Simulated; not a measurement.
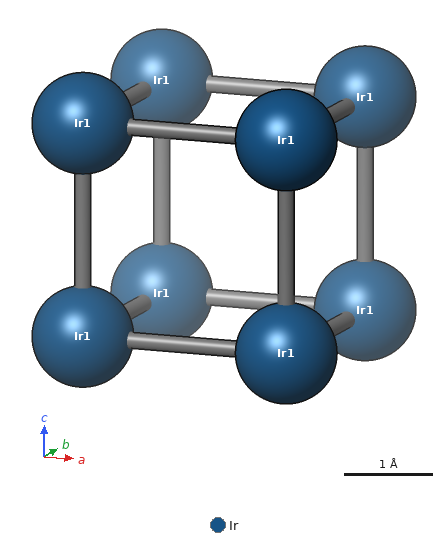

Figure 1. The input geometry of run A (ball-and-stick view of the cell of the calculation, seen slightly off an axis; atoms are numbered from 1 in the order of the input).

## What a change does: single-point calculation on Ir

System: Ir (Pm-3m, 1 atom in the cell).
Method of run A: DFT, r2SCAN, plane waves (500 eV) with PAW, scalar-relativistic, spin-polarised.

Text and figures count atoms from 1; the logs count them from 0 in places.

**Input, run A**
```yaml
crystal:
  lattice:
    - [2.48285643, 0.0, 0.0]
    - [0.0, 2.48285643, 0.0]
    - [0.0, 0.0, 2.48285643]
  atoms:
    - { symbol: Ir, position: [0.0, 0.0, 0.0], spin: 1.0 }
hamiltonian:
  xc: r2scan
  pseudopotentials:
    kind: paw
    paw:
      Ir: "pseudopotentials/Ir.paw"
basis:
  ecutwfc: 500
  fft_grid_basis: typed
kpoints:
  mp_grid: { grid: [20, 20, 20], shift: [0, 0, 0] }
magnetization:
  spin_polarized: true
scf:
  occupations: { method: fermi_dirac, width: 0.05 }
output:
  stress: true
```

Hardware: 2 threads of an x86-64 CPU, shared host.

**Output, shortened to warnings, some set-up lines, iterations and results (run A)**
```
WARN: the starting moments were not kept: the SCF closed with an absolute magnetisation of 1.6e-6 μB, where they sum to 1 μB in size (1 site). That is at most 0.1 of that sum. Measured as dr2_m measures the in/out step, that magnetisation stands 1.3e-12 eV from none, at or under the dr2_threshold of 1.0e-7 eV: it is no larger than a step whose dr2_m would equal this threshold. The system may hold …
Basis set: ecut = 500 eV, 389 PW (Γ), exchange–correlation on 80×80×80 points (64 copies of the dense FFT grid, shifted against one another)
Symmetry: 48 space group operations
k-points: 286 of 8000
Initial density: superposition of atomic densities (chi_scale 0.1, normalization cell)
[...]
SCF iter   1: F=—  HF=-11947.135277 eV  |F-HF|=—  |Δ(HF+E_count)|=         —  Δρ=2.51e-2 (↑2.51e-2 ↓1.79e-2)  dr2=7.79e-2  dr2_τ=8.10e-3  dr2_m=3.43e-2  M=0.653 μB ∫|m|=0.658 …
SCF iter   2: F=—  HF=-11947.325731 eV  |F-HF|=—  |Δ(HF+E_count)|=         —  Δρ=3.05e-2 (↑3.05e-2 ↓2.27e-2)  dr2=3.33e-2  dr2_τ=1.60e-2  dr2_m=8.74e-2  M=0.212 μB ∫|m|=0.220 …
SCF iter   3: F=—  HF=-11947.425017 eV  |F-HF|=—  |Δ(HF+E_count)|=   9.93e-2  Δρ=2.01e-2 (↑2.01e-2 ↓1.93e-2)  dr2=7.94e-3  dr2_τ=1.42e-3  dr2_m=4.97e-2  M=0.131 μB ∫|m|=0.137 …
SCF iter   4: F=—  HF=-11947.540666 eV  |F-HF|=—  |Δ(HF+E_count)|=   1.16e-1  Δρ=1.27e-2 (↑9.13e-3 ↓1.27e-2)  dr2=5.80e-3  dr2_τ=2.37e-4  dr2_m=1.53e-2  M=0.047 μB ∫|m|=0.051 …
SCF iter   5: F=—  HF=-11947.592376 eV  |F-HF|=—  |Δ(HF+E_count)|=   5.17e-2  Δρ=3.83e-3 (↑1.34e-3 ↓3.83e-3)  dr2=1.73e-3  dr2_τ=4.33e-5  dr2_m=7.29e-4  M=-0.000 μB …
[... 8 lines ...]
SCF iter  14: F=—  HF=-11947.597953 eV  |F-HF|=—  |Δ(HF+E_count)|=   2.22e-8  Δρ=1.83e-6 (↑1.62e-6 ↓1.83e-6)  dr2=1.15e-11  dr2_τ=7.82e-11  dr2_m=4.15e-10  M=-0.000 μB …
SCF iter  15: F=—  HF=-11947.597953 eV  |F-HF|=—  |Δ(HF+E_count)|=   1.59e-9  Δρ=1.04e-6 (↑9.85e-7 ↓1.04e-6)  dr2=1.27e-12  dr2_τ=2.76e-11  dr2_m=1.43e-10  M=-0.000 μB …
SCF iter  16: F=—  HF=-11947.597953 eV  |F-HF|=—  |Δ(HF+E_count)|=   1.25e-9  Δρ=1.09e-6 (↑9.53e-7 ↓1.09e-6)  dr2=3.72e-12  dr2_τ=2.77e-11  dr2_m=1.45e-10  M=-0.000 μB …
SCF iter  17: F=-11947.597953 eV  HF=-11947.597953 eV  |F-HF|=9.09e-12  |Δ(HF+E_count)|=  3.78e-10  Δρ=1.16e-7 (↑1.16e-7 ↓8.87e-8)  dr2=3.96e-13  dr2_τ=2.35e-13  …
SCF 1 converged in 17 iterations: F = -11947.597953 eV  dr2 = 3.96e-13
WARN: the starting moments were not kept: the SCF closed with an absolute magnetisation of 1.6e-6 μB, where they sum to 1 μB in size (1 site). That is at most 0.1 of that sum. Measured as dr2_m measures the in/out step, that magnetisation stands 1.3e-12 eV from none, at or under the dr2_threshold …
this state was not tested for a lower state beside it, because the mixer in use, unlike msr1, does not test its closes by its own steps (another_mixer; see scf.mixing.algorithm and scf.lower_state_search)
SCF converged after 17 iterations
Magnetization: 0.0000 μB (8.5000 up, 8.5000 down)
Absolute magnetization: 0.0000 μB (∫|ρ↑−ρ↓|, with the PAW one-centre terms)
Spin contamination: 0.0000 ħ² per cell (⟨S²⟩ above its minimum at these occupations)
Per-site moments (μB) at R_I (Å): [(1.4864744700968578e-6, 1.0241782773750001)]
Free energy (F): -11947.597953 eV
Harris-Foulkes:  -11947.597953 eV  (|F-HF|=9.09e-12)
Internal energy: -11947.589083 eV  (E = F + TS)
E sigma→0 (E₀):  -11947.593518 eV
Entropy (-TS):   -0.008870 eV (-8.870 meV/atom)
Fermi energy:    23.005779 eV
--- Per-component energies (eV) ---
  E_band       = -136.352072
  E_kinetic    = 626.377752
  E_local      = -1246.965860  (includes V_loc(G=0)·N_el)
  E_nonlocal   = 76.481977
  E_hartree    = 480.971396
[...]
```

The input of run B differs as follows (lines with − go, lines with + come):
```diff
-    - [2.48285643, 0.0, 0.0]
-    - [0.0, 2.48285643, 0.0]
-    - [0.0, 0.0, 2.48285643]
+    - [2.6511136096, 0.0, 0.0]
+    - [0.0, 2.6511136096, 0.0]
+    - [0.0, 0.0, 2.6511136096]
```

What does this change do to the results?

With the same functional and potentials, run B lies 63.8 meV per atom higher. The pressure goes from 26.82 to −23.13 GPa. The volume per atom goes from 15.31 to 18.63 Å³. The SCF takes 18 iterations against 17. The plane waves at Γ go from 389 to 461.

**Output, shortened to warnings, some set-up lines, iterations and results (run B)**
```
WARN: the starting moments were not kept: the SCF closed with an absolute magnetisation of 4.5e-6 μB, where they sum to 1 μB in size (1 site). That is at most 0.1 of that sum. Measured as dr2_m measures the in/out step, that magnetisation stands 9.3e-12 eV from none, at or under the dr2_threshold of 1.0e-7 eV: it is no larger than a step whose dr2_m would equal this threshold. The system may hold …
Basis set: ecut = 500 eV, 461 PW (Γ), exchange–correlation on 80×80×80 points (64 copies of the dense FFT grid, shifted against one another)
Symmetry: 48 space group operations
k-points: 286 of 8000
Initial density: superposition of atomic densities (chi_scale 0.1, normalization cell)
[...]
SCF iter   1: F=—  HF=-11947.290653 eV  |F-HF|=—  |Δ(HF+E_count)|=         —  Δρ=1.96e-2 (↑1.96e-2 ↓1.36e-2)  dr2=7.50e-2  dr2_τ=3.34e-3  dr2_m=2.04e-2  M=0.775 μB ∫|m|=0.780 …
SCF iter   2: F=—  HF=-11947.383294 eV  |F-HF|=—  |Δ(HF+E_count)|=         —  Δρ=1.98e-2 (↑1.98e-2 ↓1.37e-2)  dr2=2.80e-2  dr2_τ=7.93e-3  dr2_m=3.68e-2  M=0.452 μB ∫|m|=0.463 …
SCF iter   3: F=—  HF=-11947.451407 eV  |F-HF|=—  |Δ(HF+E_count)|=   6.81e-2  Δρ=1.29e-2 (↑1.29e-2 ↓1.28e-2)  dr2=5.98e-3  dr2_τ=2.35e-3  dr2_m=2.36e-2  M=0.297 μB ∫|m|=0.306 …
SCF iter   4: F=—  HF=-11947.521179 eV  |F-HF|=—  |Δ(HF+E_count)|=   6.98e-2  Δρ=1.22e-2 (↑9.07e-3 ↓1.22e-2)  dr2=3.64e-3  dr2_τ=1.28e-3  dr2_m=1.79e-2  M=0.087 μB ∫|m|=0.098 …
SCF iter   5: F=—  HF=-11947.535285 eV  |F-HF|=—  |Δ(HF+E_count)|=   1.41e-2  Δρ=6.72e-3 (↑4.26e-3 ↓6.72e-3)  dr2=1.55e-3  dr2_τ=1.54e-4  dr2_m=4.89e-3  M=0.003 μB ∫|m|=0.021 …
[... 9 lines ...]
SCF iter  15: F=—  HF=-11947.534110 eV  |F-HF|=—  |Δ(HF+E_count)|=   1.66e-8  Δρ=2.90e-6 (↑2.79e-6 ↓2.90e-6)  dr2=6.01e-12  dr2_τ=2.49e-10  dr2_m=1.38e-9  M=0.000 μB …
SCF iter  16: F=—  HF=-11947.534110 eV  |F-HF|=—  |Δ(HF+E_count)|=   7.48e-9  Δρ=1.75e-6 (↑1.65e-6 ↓1.75e-6)  dr2=3.28e-12  dr2_τ=8.80e-11  dr2_m=4.91e-10  M=0.000 μB …
SCF iter  17: F=—  HF=-11947.534110 eV  |F-HF|=—  |Δ(HF+E_count)|=   4.38e-9  Δρ=1.33e-7 (↑6.10e-8 ↓1.33e-7)  dr2=3.09e-12  dr2_τ=2.82e-13  dr2_m=9.44e-13  M=0.000 μB …
SCF iter  18: F=-11947.534110 eV  HF=-11947.534110 eV  |F-HF|=1.82e-12  |Δ(HF+E_count)|=  1.46e-11  Δρ=1.57e-7 (↑5.91e-8 ↓1.57e-7)  dr2=3.88e-12  dr2_τ=3.82e-13  …
SCF 1 converged in 18 iterations: F = -11947.534110 eV  dr2 = 3.88e-12
WARN: the starting moments were not kept: the SCF closed with an absolute magnetisation of 4.5e-6 μB, where they sum to 1 μB in size (1 site). That is at most 0.1 of that sum. Measured as dr2_m measures the in/out step, that magnetisation stands 9.3e-12 eV from none, at or under the dr2_threshold …
this state was not tested for a lower state beside it, because the mixer in use, unlike msr1, does not test its closes by its own steps (another_mixer; see scf.mixing.algorithm and scf.lower_state_search)
SCF converged after 18 iterations
Magnetization: -0.0000 μB (8.5000 up, 8.5000 down)
Absolute magnetization: 0.0000 μB (∫|ρ↑−ρ↓|, with the PAW one-centre terms)
Spin contamination: 0.0000 ħ² per cell (⟨S²⟩ above its minimum at these occupations)
Per-site moments (μB) at R_I (Å): [(-4.142459245614958e-6, 1.09358436396)]
Free energy (F): -11947.534110 eV
Harris-Foulkes:  -11947.534110 eV  (|F-HF|=1.82e-12)
Internal energy: -11947.521461 eV  (E = F + TS)
E sigma→0 (E₀):  -11947.527786 eV
Entropy (-TS):   -0.012649 eV (-12.649 meV/atom)
Fermi energy:    17.684420 eV
--- Per-component energies (eV) ---
  E_band       = -214.765313
  E_kinetic    = 619.093027
  E_local      = -1464.533618  (includes V_loc(G=0)·N_el)
  E_nonlocal   = 75.663118
  E_hartree    = 552.021412
[...]
```

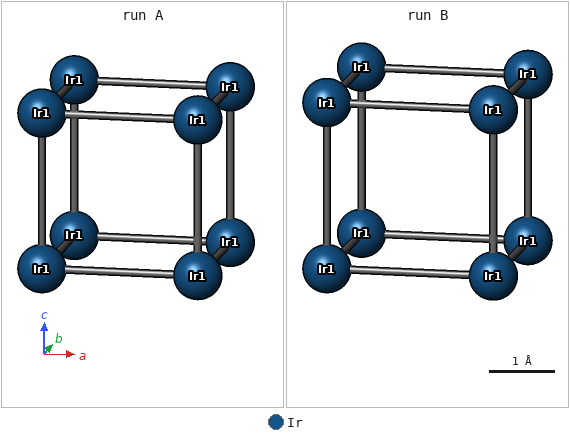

Figure 2. The two input geometries at one scale (ball-and-stick view of the cell of the calculation, seen slightly off an axis). The atoms keep their places relative to the cell (all moves are under 0.005 Å). The drawn cell changes as follows: a = b = c 2.483 → 2.651 Å (+6.8 %); the volume changes by +21.7 %. Among the contacts that change: Ir1–Ir1 2.483 → 2.651 Å.

**The two runs side by side**

| quantity | run A | run B |
| --- | --- | --- |
| outcome | converged | converged |
| free energy per atom (eV) | −11947.5980 | −11947.5341 |
| energy per atom, smearing taken to zero (eV) | −11947.5935 | −11947.5278 |
| net moment of the cell (μB) | 0.00 | 0.00 |
| absolute moment of the cell (μB) | 0.00 | 0.00 |
| pressure (GPa) | 26.82 | −23.13 |
| volume per atom (Å³) | 15.31 | 18.63 |
| SCF iterations | 17 | 18 |
| irreducible k-points | 286 | 286 |
| plane waves at Γ | 389 | 461 |
| wall time (shared host) | 9.4 s | 14 s |

For both runs: Warnings: starting moments were lost or changed; no lower state was ruled out. Spin–orbit coupling is left out, which matters for Ir. For run A: The cell is under a pressure of 27 GPa at this level, so it is not at its volume of zero pressure. For run B: The cell is under a tension of 23 GPa at this level, so it is not at its volume of zero pressure.
